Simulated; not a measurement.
**BaF$_{2}$: band-structure calculation**

The run: band-structure calculation of BaF$_{2}$ (3 atoms in the cell). Method and program: DFT, r2SCAN with spin-orbit coupling, plane waves, PAW.

The structure was built on a prototype by a generator. The geometry comes from this level: r2SCAN (a point of a series of strains). It belongs to a series of runs on one base structure; here: hydrostatic strain -3.0%.

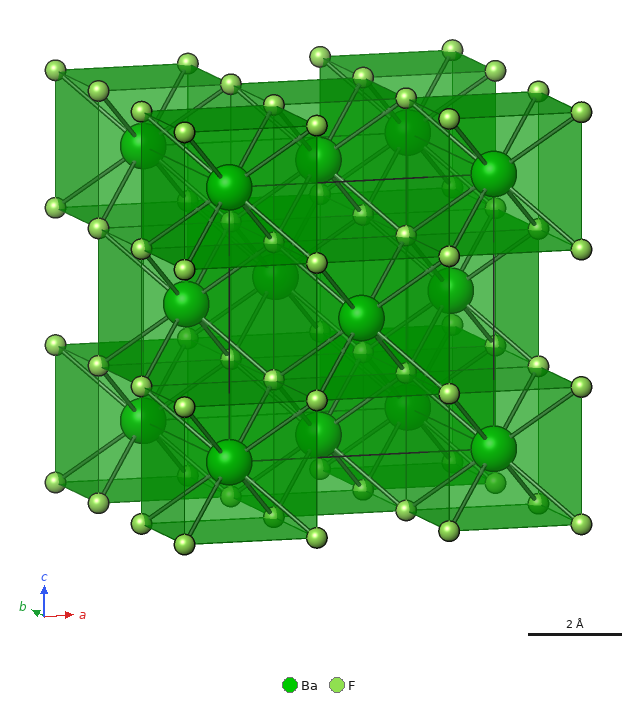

Fig. 1: The structure (polyhedral view of the cell 4 times as large as that of the calculation, set on its symmetry axes, seen slightly off an axis; polyhedra are completed across the faces of the cell). An atom can appear more than once, as a periodic image.

The input
```yaml
crystal:
  lattice:
    - [0.0, 3.0042488586, 3.0042488586]
    - [3.0042488586, 0.0, 3.0042488586]
    - [3.0042488586, 3.0042488586, 0.0]
  atoms:
    - { symbol: Ba, position: [0.0, 0.0, 0.0] }
    - { symbol: F, position: [0.25, 0.25, 0.25] }
    - { symbol: F, position: [0.75, 0.75, 0.75] }
kpoints:
  mp_grid: { grid: [8, 8, 8] }
  band_path:
    path:
      - [0.0, 0.0, 0.0]
      - [0.5, 0.0, 0.5]
      - [0.625, 0.25, 0.625]
      - [0.375, 0.375, 0.75]
      - [0.5, 0.5, 0.5]
      - [0.5, 0.25, 0.75]
      - [0.0, 0.239583, -0.239583]
    npoints: 1
hamiltonian:
  xc: r2scan
scf:
  occupations: { method: fixed }
  n_extra_bands: 8
magnetization:
  noncollinear: true
  spin_orbit: true
output:
  forces: true
  stress: true
  eigenvalues: true
  write_density: true
  write_potential: true
  elf: true
  volumetric_format: npy
```

Machine: 1 × NVIDIA H100 80GB HBM3, 2 threads of AMD EPYC (Zen 3), 144 GiB of memory available, shared host.

What the program printed
```
scf.n_extra_bands = 8 over 24 filled bands (N_el = 24.0): the run solves 32 bands
Engine: dft, x86_64-unknown-linux-gnu
Pseudopotentials: kind: paw_fr
Pseudopotential: Ba, paw_fr, valence charge 10, recommended cutoff 500 eV (meta_gga), Ba.paw#standard-fr
Pseudopotential: F, paw_fr, valence charge 7, recommended cutoff 500 eV (meta_gga), F.paw#standard-fr
Functional definition: r2SCAN
  parameter k0 = 0.174
  parameter k1 = 0.065
  parameter a1 = 4.9479
  exchange = r2scan_x(k0 = k0, k1 = k1, a1 = a1)
  correlation = r2scan_c
non-collinear run that drives no moment, with spin-orbit: no starting moment large enough to seed its density (crystal.atoms[].spin), no starting occupations that ask for one, no magnetisation constraint and no magnetic field, so the semilocal B_xc is pinned to zero
Crystal: 3 atoms, lattice volume = 54.230 Å³
Basis set: ecut = 500 eV, 1411 PW (Γ), exchange–correlation on 128×128×128 points (64 copies of the dense FFT grid, shifted against one another)
Bands: 32, of which v1, the nominal top of the filled ones, is band 24 counted from 1 (23 counted from 0)
Symmetry: 48 space group operations + 48 with time reversal
Magnetic group: BNS 225.117 (UNI 1619), of the structure as read, at distance tolerance 3.8e-5 Å
k-points: 29 of 512
Projection manifold: j_resolved (fully-relativistic pseudo-atomic orbitals)
Non-local potential: Ba, projectors of the file, l = 0: 3, l = 1: 4, l = 2: 4, l = 3: 4
Non-local potential: F, projectors of the file, l = 0: 2, l = 1: 4, l = 2: 2
PAW form: soft (Blöchl's): semilocal exchange-correlation on the pseudo side does not see the compensation charge
PAW frozen core: Ba, regenerated for the run's functional (the file was generated under x = pbe(κ = 0.804, μ = 0.2195149727645171), c = pbe(β = 0.06672455060314922))
PAW frozen core: F, regenerated for the run's functional (the file was generated under x = pbe(κ = 0.804, μ = 0.2195149727645171), c = pbe(β = 0.06672455060314922))
PAW one-centre angular grid: Ba, 302 points (default); XC on 160 Gauss nodes
PAW one-centre angular grid: F, 302 points (default); XC on 160 Gauss nodes
Initial density: superposition of atomic densities (chi_scale 0.1, normalization cell, long waves kept (reshape's long-wave potential 0.00 eV rms))
Initial wavefunctions: pseudopotential atomic-orbital guess
Functional: x = r2scan, c = r2scan; τ floored in thin density (d = 2e-4 eV/Å³)
SCF iter   1: F=—  HF=-7579.071435 eV  |F-HF|=—  |Δ(HF+E_count)|=         —  Δρ=1.19e-1  dr2=6.86e0  dr2_τ=1.77e-2  dr2_m=0.00e0 (ungated)  ethr=3.10e-3  |M|=0.00e0 ∫|m|=0.00e0 μB  |m|>n=0.0e0 m-floor=0.0e0 τ_xc=0.0e0  β_m=0.30  ⟨swp⟩=9.7  Hψ=2483  notcnv=0  defer=118
preconditioner: auto → none  [insulator: Δε(μ)=5.865 eV  Ē_g=15.756 eV  n_scr=14 (ndim 8)  ℏωp=23.7 eV  f_vac=0.000  ε∞_Penn≈3.3]
SCF iter   2: F=—  HF=-7577.164769 eV  |F-HF|=—  |Δ(HF+E_count)|=    1.91e0  Δρ=2.39e-2  dr2=5.64e-1  dr2_τ=2.40e-2  dr2_m=0.00e0 (ungated)  ethr=3.10e-3  |M|=0.00e0 ∫|m|=0.00e0 μB  |m|>n=0.0e0 m-floor=0.0e0 τ_xc=0.0e0  β_m=0.32  ⟨swp⟩=5.6  Hψ=1258  notcnv=0  defer=108
SCF iter   3: F=—  HF=-7577.087578 eV  |F-HF|=—  |Δ(HF+E_count)|=   7.72e-2  Δρ=1.37e-2  dr2=1.65e-1  dr2_τ=8.12e-4  dr2_m=0.00e0 (ungated)  ethr=2.35e-3  |M|=0.00e0 ∫|m|=0.00e0 μB  |m|>n=0.0e0 m-floor=0.0e0 τ_xc=0.0e0  β_m=0.51  ⟨swp⟩=4.2  Hψ=860  notcnv=0  defer=102
SCF iter   4: F=—  HF=-7577.110703 eV  |F-HF|=—  |Δ(HF+E_count)|=   2.31e-2  Δρ=2.72e-3  dr2=3.52e-3  dr2_τ=7.44e-5  dr2_m=0.00e0 (ungated)  ethr=6.87e-4  |M|=0.00e0 ∫|m|=0.00e0 μB  |m|>n=0.0e0 m-floor=0.0e0 τ_xc=0.0e0  β_m=0.66  ⟨swp⟩=3.8  Hψ=1003  notcnv=0  defer=112
SCF iter   5: F=—  HF=-7577.113442 eV  |F-HF|=—  |Δ(HF+E_count)|=   2.74e-3  Δρ=3.22e-4  dr2=4.12e-5  dr2_τ=2.07e-6  dr2_m=0.00e0 (ungated)  ethr=1.47e-5  |M|=0.00e0 ∫|m|=0.00e0 μB  |m|>n=0.0e0 m-floor=0.0e0 τ_xc=0.0e0  β_m=0.79  ⟨swp⟩=4.6  Hψ=947  notcnv=0  defer=112
SCF iter   6: F=—  HF=-7577.113483 eV  |F-HF|=—  |Δ(HF+E_count)|=   4.10e-5  Δρ=4.91e-5  dr2=5.38e-7  dr2_τ=2.97e-8  dr2_m=0.00e0 (ungated)  ethr=1.72e-7  |M|=0.00e0 ∫|m|=0.00e0 μB  |m|>n=0.0e0 m-floor=0.0e0 τ_xc=0.0e0  β_m=0.88  ⟨swp⟩=2.3  Hψ=846  notcnv=0  defer=114
SCF iter   7: F=-7577.113483 eV  HF=-7577.113483 eV  |F-HF|=2.78e-10  |Δ(HF+E_count)|=   4.06e-7  Δρ=2.16e-6  dr2=1.83e-9  dr2_τ=5.86e-11  dr2_m=0.00e0 (ungated)  ethr=4.17e-10  |M|=0.00e0 ∫|m|=0.00e0 μB  |m|>n=0.0e0 m-floor=0.0e0 τ_xc=0.0e0  ⟨swp⟩=19.2  Hψ=4742  notcnv=0
SCF 1 converged in 7 iterations: F = -7577.113483 eV  dr2 = 1.83e-9
  greatest PAW one-centre occupation: 0.949 electrons in one spin orbital (limit 2), on the Ba atom at site 0 (counted from 0), in its partial waves of l = 0
```

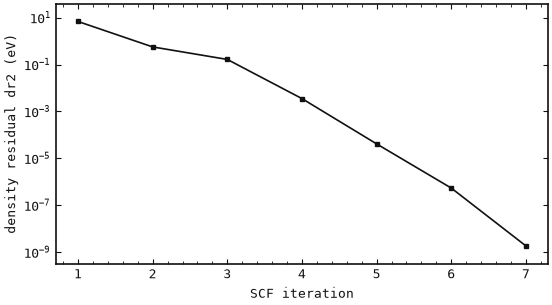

Fig. 2: Convergence of the self-consistent field: density residual dr2 against the SCF iteration. The residual falls at every step.

```
NSCF: frozen V_eff on 7 k-points
SCF converged after 7 iterations
Magnetization: |M| = 0.0000 μB,  M = (+0.0000, +0.0000, +0.0000) μB
Absolute magnetization: 0.0000 μB (∫|m|)
  site 0: m = (+0.0000, +0.0000, +0.0000) μB, |m| = 0.0000 μB  (R = 1.07 Å)
  site 1: m = (+0.0000, +0.0000, +0.0000) μB, |m| = 0.0000 μB  (R = 1.07 Å)
  site 2: m = (+0.0000, +0.0000, +0.0000) μB, |m| = 0.0000 μB  (R = 1.07 Å)
Free energy (F): -7577.113483 eV
Harris-Foulkes:  -7577.113483 eV  (|F-HF|=2.78e-10)
Internal energy: -7577.113483 eV  (E = F + TS)
E sigma→0 (E₀):  -7577.113483 eV
Fermi energy:    3.567208 eV
--- Per-component energies (eV) ---
  E_band       = -97.741305
  E_kinetic    = 590.610656
  E_local      = -1487.429198  (includes V_loc(G=0)·N_el)
  E_nonlocal   = 201.502740
  E_hartree    = 566.058046
  E_xc         = -318.993999
  E_vxc        = -384.639599  (∫ρ·V_xc dr)
  E_paw        = -5644.043636  (= ΣΔE_a)
  E_vpaw       = -174.352361  (= ΣTr[D̂ρ^β])
  E_aug_tail   = 0.002094  (compensation charges beyond the density's cutoff)
  E_vtau       = 24.447183  (kinetic-family band-sum trace: ∫τ·v_τ [+ j·A + Jᵃ·Aᵃ] dr)
  E_ewald      = -1484.826754
  E_core_change = 0.006568  (= ΣΔE_core)
  E_smearing   = -0.000000  (= −TS)
  E_closure    = -0.000000  (closes the sum)
  Σ components = -7577.113483   (vs F -7577.113483, Δ=0.00e0)
--- Forces (eV/Å), atoms counted from 1 ---
  atom   1  Ba    -0.00000000     0.00000000     0.00000000
  atom   2  F      0.00000000     0.00000000     0.00000000
  atom   3  F     -0.00000000    -0.00000000     0.00000000
  max |Σ_I F_I| component: 1.39e-17 eV/Å
--- Stress (GPa, compression-positive) ---
        6.933953       0.000000       0.000000
        0.000000       6.933953      -0.000000
       -0.000000       0.000000       6.933953
  P = ⅓ Tr σ = 6.9340 GPa (69.340 kbar)
--- Band table (eV; the first three rows and the last of 29) ---
  k-point 0: bands = ["-19.8501", "-19.8501", "-16.7366", "-16.7366", "-16.3065", "-16.3065", "-5.3580", "-5.3580", "-3.3697", "-3.3697", "-3.3697", "-3.3697", "1.7207", "1.7207", "1.7621", "1.7621", "1.7621", "1.7621", "3.2653", "3.2653", "3.4187", "3.4187", "3.4187", "3.4187", "11.3412", "11.3412", "13.8693", "13.8693", "13.8693", "13.8693", "16.6372", "16.6372"]
  k-point 1: bands = ["-19.7912", "-19.7912", "-16.7545", "-16.7545", "-16.3799", "-16.3799", "-5.3840", "-5.3840", "-3.4231", "-3.4231", "-3.4139", "-3.4139", "1.8101", "1.8101", "1.8438", "1.8438", "1.9556", "1.9556", "3.2055", "3.2055", "3.3507", "3.3507", "3.4094", "3.4094", "11.7068", "11.7068", "13.8447", "13.8447", "13.8453", "13.8453", "16.4225", "16.4225"]
  k-point 2: bands = ["-19.6361", "-19.6361", "-16.8169", "-16.8169", "-16.5511", "-16.5511", "-5.4428", "-5.4428", "-3.5371", "-3.5371", "-3.5154", "-3.5154", "1.9832", "1.9832", "2.0218", "2.0218", "2.4428", "2.4428", "3.0202", "3.0202", "3.2868", "3.2868", "3.4058", "3.4058", "12.5101", "12.5101", "13.8173", "13.8173", "13.8173", "13.8173", "15.8207", "15.8207"]
  k-point 28: bands = ["-19.1723", "-19.1723", "-17.0108", "-17.0108", "-17.0046", "-17.0046", "-5.5929", "-5.5929", "-3.8949", "-3.8949", "-3.5859", "-3.5859", "2.1371", "2.1371", "2.9156", "2.9156", "3.0827", "3.0827", "3.1713", "3.1713", "3.1814", "3.1814", "3.2359", "3.2359", "11.7039", "11.7039", "14.4991", "14.4991", "14.9226", "14.9226", "14.9349", "14.9349"]
```

File rho_z.tsv
```
# z_ang	rho[e/angstrom^3]	m_x[e/angstrom^3]	m_y[e/angstrom^3]	m_z[e/angstrom^3]	m_norm[e/angstrom^3]
# format = dft-planar-average/11
# lattice	0.000000000	3.004248859	3.004248859
# lattice	3.004248859	0.000000000	3.004248859
# lattice	3.004248859	3.004248859	0.000000000
# sites	3
# site	56	0.000000000	0.000000000	0.000000000
# site	9	1.502124429	1.502124429	1.502124429
# site	9	4.506373288	4.506373288	4.506373288
0.000000	3.903654e-1	0.000000e0	0.000000e0	0.000000e0	0.000000e0
0.132770	3.983687e-1	0.000000e0	0.000000e0	0.000000e0	0.000000e0
0.265541	4.226617e-1	0.000000e0	0.000000e0	0.000000e0	0.000000e0
0.398311	4.659597e-1	0.000000e0	0.000000e0	0.000000e0	0.000000e0
0.531081	5.312319e-1	0.000000e0	0.000000e0	0.000000e0	0.000000e0
0.663851	6.119833e-1	0.000000e0	0.000000e0	0.000000e0	0.000000e0
0.796622	6.873056e-1	0.000000e0	0.000000e0	0.000000e0	0.000000e0
0.929392	7.293386e-1	0.000000e0	0.000000e0	0.000000e0	0.000000e0
1.062162	7.169989e-1	0.000000e0	0.000000e0	0.000000e0	0.000000e0
1.194933	6.457009e-1	0.000000e0	0.000000e0	0.000000e0	0.000000e0
1.327703	5.294157e-1	0.000000e0	0.000000e0	0.000000e0	0.000000e0
1.460473	3.960682e-1	0.000000e0	0.000000e0	0.000000e0	0.000000e0
1.593244	2.759851e-1	0.000000e0	0.000000e0	0.000000e0	0.000000e0
1.726014	1.879884e-1	0.000000e0	0.000000e0	0.000000e0	0.000000e0
1.858784	1.336988e-1	0.000000e0	0.000000e0	0.000000e0	0.000000e0
1.991554	1.050835e-1	0.000000e0	0.000000e0	0.000000e0	0.000000e0
2.124325	9.602141e-2	0.000000e0	0.000000e0	0.000000e0	0.000000e0
2.257095	1.050835e-1	0.000000e0	0.000000e0	0.000000e0	0.000000e0
2.389865	1.336988e-1	0.000000e0	0.000000e0	0.000000e0	0.000000e0
2.522636	1.879884e-1	0.000000e0	0.000000e0	0.000000e0	0.000000e0
2.655406	2.759851e-1	0.000000e0	0.000000e0	0.000000e0	0.000000e0
2.788176	3.960682e-1	0.000000e0	0.000000e0	0.000000e0	0.000000e0
2.920947	5.294157e-1	0.000000e0	0.000000e0	0.000000e0	0.000000e0
3.053717	6.457009e-1	0.000000e0	0.000000e0	0.000000e0	0.000000e0
3.186487	7.169989e-1	0.000000e0	0.000000e0	0.000000e0	0.000000e0
3.319257	7.293386e-1	0.000000e0	0.000000e0	0.000000e0	0.000000e0
3.452028	6.873056e-1	0.000000e0	0.000000e0	0.000000e0	0.000000e0
3.584798	6.119833e-1	0.000000e0	0.000000e0	0.000000e0	0.000000e0
3.717568	5.312319e-1	0.000000e0	0.000000e0	0.000000e0	0.000000e0
3.850339	4.659597e-1	0.000000e0	0.000000e0	0.000000e0	0.000000e0
3.983109	4.226617e-1	0.000000e0	0.000000e0	0.000000e0	0.000000e0
4.115879	3.983687e-1	0.000000e0	0.000000e0	0.000000e0	0.000000e0
```

File v_z.tsv
```
# z_ang	v_es[eV]	v_tot[eV]	b_x[eV]	b_y[eV]	b_z[eV]
# format = dft-planar-average/11
# xc	r2scan
# density_cutoff_ev	2000
# datasets	Ba=:simpson_from_first_knot:soft:shift=0	F=:simpson_from_first_knot:soft:shift=0
# lattice	0.000000000	3.004248859	3.004248859
# lattice	3.004248859	0.000000000	3.004248859
# lattice	3.004248859	3.004248859	0.000000000
# sites	3
# site	56	0.000000000	0.000000000	0.000000000
# site	9	1.502124429	1.502124429	1.502124429
# site	9	4.506373288	4.506373288	4.506373288
0.000000	4.393550e-1	-1.104964e1	0.000000e0	0.000000e0	0.000000e0
0.132770	5.397139e-1	-1.099727e1	0.000000e0	0.000000e0	0.000000e0
0.265541	5.650466e-1	-1.104844e1	0.000000e0	0.000000e0	0.000000e0
0.398311	4.233812e-1	-1.126790e1	0.000000e0	0.000000e0	0.000000e0
0.531081	3.743696e-1	-1.137730e1	0.000000e0	0.000000e0	0.000000e0
0.663851	5.585768e-1	-1.113832e1	0.000000e0	0.000000e0	0.000000e0
0.796622	1.030490e0	-1.045759e1	0.000000e0	0.000000e0	0.000000e0
0.929392	1.825186e0	-9.257006e0	0.000000e0	0.000000e0	0.000000e0
1.062162	2.888454e0	-7.648512e0	0.000000e0	0.000000e0	0.000000e0
1.194933	4.105408e0	-5.818560e0	0.000000e0	0.000000e0	0.000000e0
1.327703	5.398824e0	-3.733272e0	0.000000e0	0.000000e0	0.000000e0
1.460473	6.697515e0	-1.608003e0	0.000000e0	0.000000e0	0.000000e0
1.593244	7.938191e0	1.804240e-1	0.000000e0	0.000000e0	0.000000e0
1.726014	9.094822e0	1.716699e0	0.000000e0	0.000000e0	0.000000e0
1.858784	1.003845e1	3.172473e0	0.000000e0	0.000000e0	0.000000e0
1.991554	1.050046e1	4.242875e0	0.000000e0	0.000000e0	0.000000e0
2.124325	1.056394e1	4.599911e0	0.000000e0	0.000000e0	0.000000e0
2.257095	1.050046e1	4.242875e0	0.000000e0	0.000000e0	0.000000e0
2.389865	1.003845e1	3.172473e0	0.000000e0	0.000000e0	0.000000e0
2.522636	9.094822e0	1.716699e0	0.000000e0	0.000000e0	0.000000e0
2.655406	7.938191e0	1.804240e-1	0.000000e0	0.000000e0	0.000000e0
2.788176	6.697515e0	-1.608003e0	0.000000e0	0.000000e0	0.000000e0
2.920947	5.398824e0	-3.733272e0	0.000000e0	0.000000e0	0.000000e0
3.053717	4.105408e0	-5.818560e0	0.000000e0	0.000000e0	0.000000e0
3.186487	2.888454e0	-7.648512e0	0.000000e0	0.000000e0	0.000000e0
3.319257	1.825186e0	-9.257006e0	0.000000e0	0.000000e0	0.000000e0
3.452028	1.030490e0	-1.045759e1	0.000000e0	0.000000e0	0.000000e0
3.584798	5.585768e-1	-1.113832e1	0.000000e0	0.000000e0	0.000000e0
3.717568	3.743696e-1	-1.137730e1	0.000000e0	0.000000e0	0.000000e0
3.850339	4.233812e-1	-1.126790e1	0.000000e0	0.000000e0	0.000000e0
3.983109	5.650466e-1	-1.104844e1	0.000000e0	0.000000e0	0.000000e0
4.115879	5.397139e-1	-1.099727e1	0.000000e0	0.000000e0	0.000000e0
```

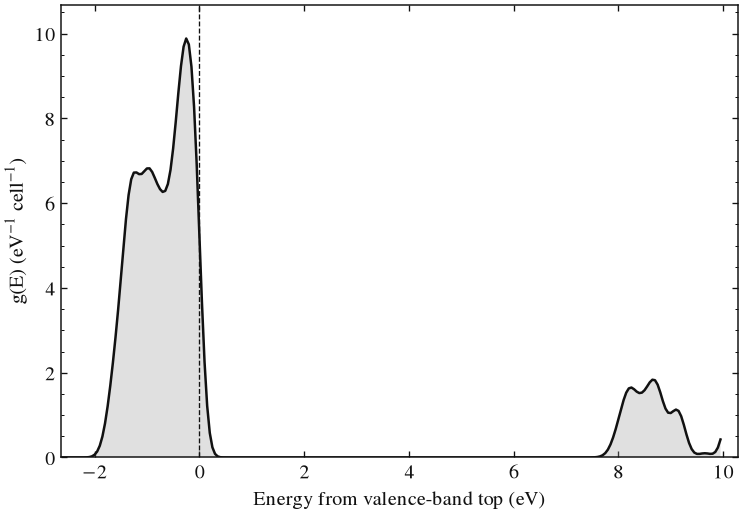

Fig. 3: Density of states (the curve is built from the levels of the k mesh with Gaussians 0.3 eV wide, which also blur the band edges), with energies from the valence-band top. There is a gap of 7.77 eV on the k-point mesh. Small ripples come from the finite k-point mesh.

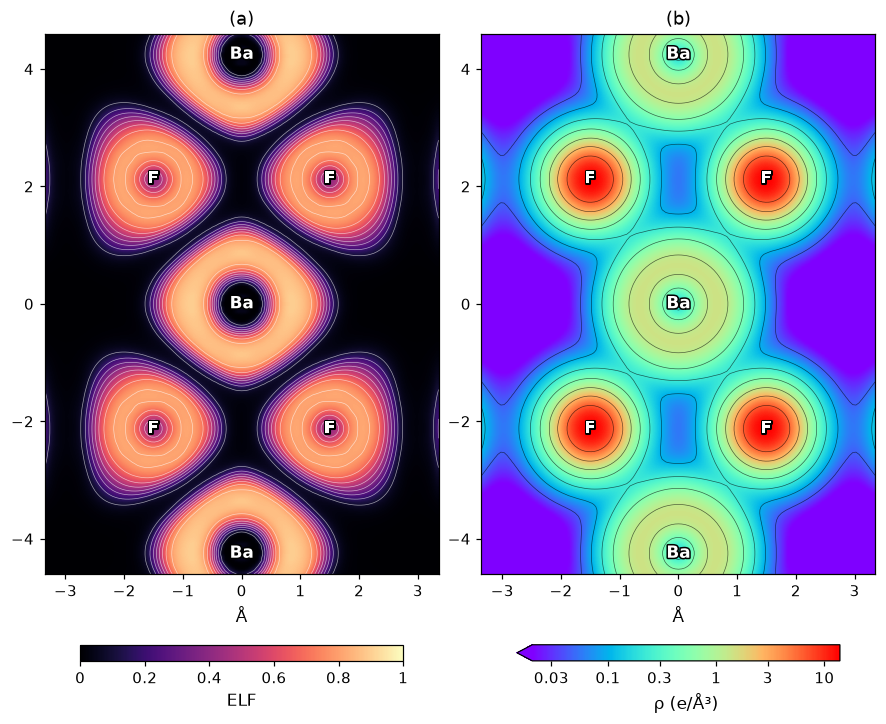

Fig. 4: (a) electron localisation function; (b) valence charge density (pseudo) on the (011) plane of the conventional cell. Ba–F (2.60 Å): ρ is about 0.28 e/Å³ halfway, with its minimum of 0.23 e/Å³ about 1.4 Å from Ba; the ELF is about 0.20 at the midpoint and 0.05 at its lowest between the atoms, which marks ionic bonding with no shared pair. Away from the nuclei the density in this plane falls to 0.003 e/Å³ at its lowest. The strong features right at Ba lie inside the PAW spheres (semicore, d or f shells) and say nothing about bonding. The fields are those of the smooth PAW valence density.

Results in brief

| quantity | value |
| --- | --- |
| outcome | converged |
| space group (tolerance 0.01 Å) | Fm-3m (225) |
| electrons treated | 24 |
| free energy | −7577.1135 eV |
| Fermi energy | 3.567 eV |
| gap on the k-point mesh | 7.77 eV |
| net moment of the cell | 0.00 μB |
| integrated absolute moment | 0.00 μB |
| pressure | 6.93 GPa |
| largest force (length of the vector) | under 0.001 eV/Å |
| wall time | 8.4 s (CPU time 13 s) |
| peak memory | 1.2 GiB |

The cell is under a pressure of 6.9 GPa at this level, so it is not at its volume of zero pressure.
